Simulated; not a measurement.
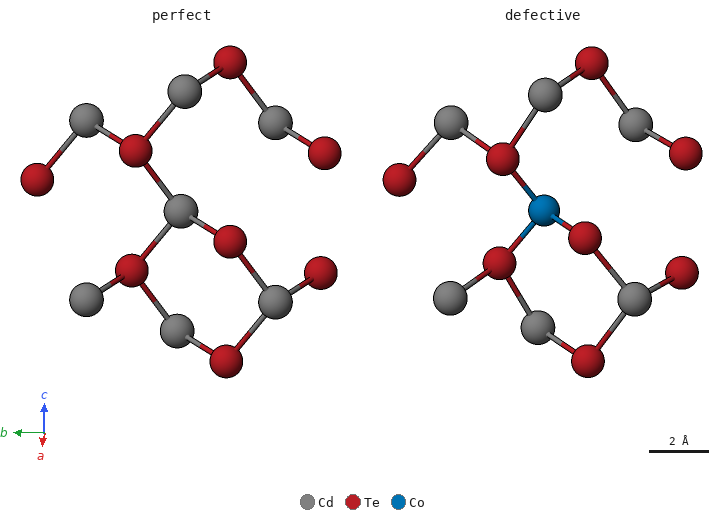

Left: perfect CdTe. Right: the same region with one point defect, after relaxing the atoms in a supercell of 64 sites. The picture is a ball-and-stick view of the atoms within 5.4 Å of one point, in a slice 4.2 Å thick across the line of sight, seen from a free direction.

Computed with DFT, PBEsol, PAW, plane waves. Settings: plane-wave cutoff 420 eV; k-point mesh 1 × 1 × 1; mesh shifted by (0.25, 0.25, 0.25); no spin polarisation. Fermi-Dirac smearing of 0.01 eV. A uniform background neutralises the charged cell. The axes drawn are those of the host's conventional cell.

What kind of defect was made?

A cadmium atom is replaced by cobalt.

The charge state of the cell is −1.

What does the relaxation do around it?

In the host the Cd atom has 4 Te at 2.81 Å; the Co atom ends with 4 Te at 2.47 to 2.48 Å. Of the host's atoms, a tellurium atom moves furthest from its site, by 0.36 Å. The Co atom itself moves about 0.07 Å from where it was put, the exact value depending on how a shift of the host is counted.

Limits of the set-up: an element that often carries a moment was run without spin polarisation; the cell is charged, on a uniform background, and energies carry no finite-size correction.

Run time: the PBEsol relaxation behind this (64 atoms in its input) took 15 s (wall time) on one NVIDIA GB200 GPU, with 8 threads of Arm Neoverse V2. Launch command: `dft run in.yaml --threads 8 --pin off --max-ram 118750MiB --runs-dir r --events-out ev --progress --plain --backend cuda --devices 0, --max-vram 170GiB`. The machine was shared, so the time is rough. The program was a development build.
